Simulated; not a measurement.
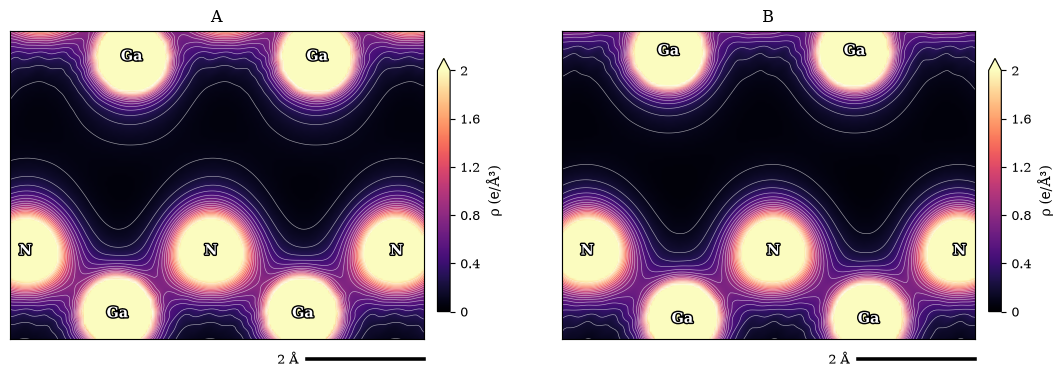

GaN. The valence charge density (pseudo) of two cells that differ in size and shape, on the (011̄) plane of each (indices in the axes of the calculation cell), at one length scale and on one colour scale: B has 12.1 Å³ an atom and A 10.7.

Computed with an electronic-structure code, DFT, r2SCAN, plane waves, PAW.

In a PAW calculation such maps are meaningful between the atoms, not at the nuclei.

What does the compression do to the bonding and the properties?

From the larger cell to the smaller, the shortest Ga–N contact goes from 1.95 to 1.90 Å, and the density at its midpoint from 0.75 to 0.81 e/Å³; the pressure goes from −11 to 14 GPa; the Kohn–Sham gap goes from 1.5 eV to 2.3 eV.

Run times: two timed runs behind this (r2SCAN single point; inputs of 2 atoms) took 3.2 s of wall time each, on 2 threads of AMD EPYC 7R13 (Zen 3). The hosts were shared, so the times are rough. The program was a development build.
